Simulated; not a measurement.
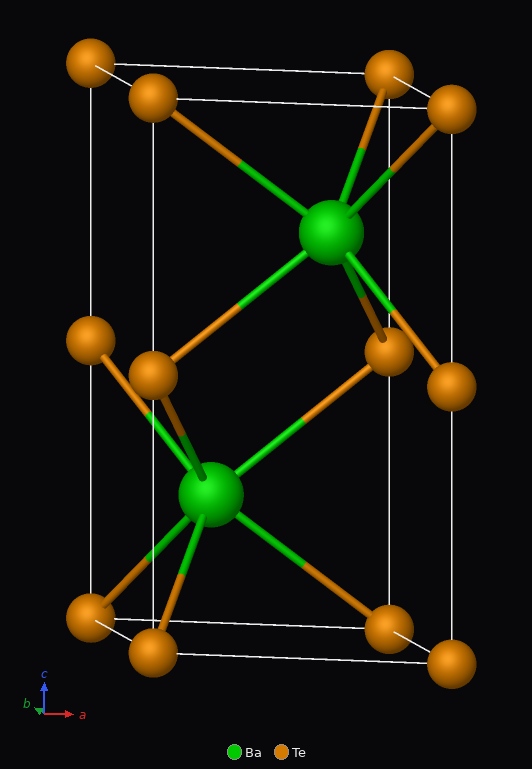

Structure drawing (ball-and-stick), viewed slightly off an axis. The frame is the simulation cell; atoms at its boundary are shown with their periodic copies.

```xyz
4
Lattice="4.8488 0.0000 0.0000 -2.4244 4.1992 0.0000 0.0000 0.0000 8.6002" Properties=species:S:1:pos:R:3 pbc="T T T"
Ba    0.0000    2.7995    2.1500
Ba    2.4244    1.3997    6.4501
Te    0.0000    0.0000    8.6002
Te    0.0000    0.0000    4.3001
```

Level of theory and settings: DFT PBE, scalar-relativistic, plane waves, PAW, an energy cutoff of 420 eV, the zone sampled with 8×8×6 points, Gaussian smearing of 0.05 eV, no spin polarisation.

List the Bader charges.

Ba +1.35 e; Te -1.35 e.

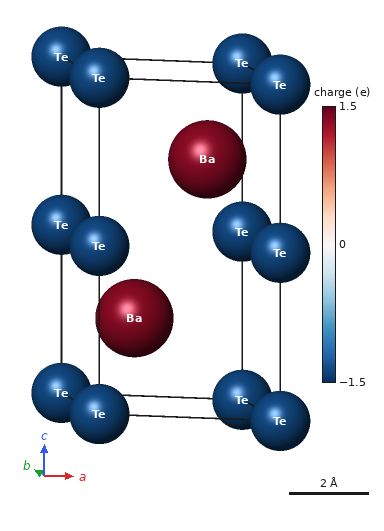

The atoms coloured by those charges.

The model was built from a structure type filled with these elements by a generator (whether the compound takes this form wasn't checked). Earlier steps of the study, as a rule a relaxation of our own, may have changed the cell and positions, so they can lie some per cent off the listed ones. It went into a calculation with the program.

Timing: the PBE single point behind this (4 atoms in its input) took 47 s of wall time on 2 threads of Arm Neoverse V1, with a peak memory of 0.8 GiB. The command was `dft run input.yaml --threads 2 --pin off --max-ram 2662MiB --backend cpu --events-out ev --progress --plain --runs-dir out`. The host was shared, and the program was a development build.
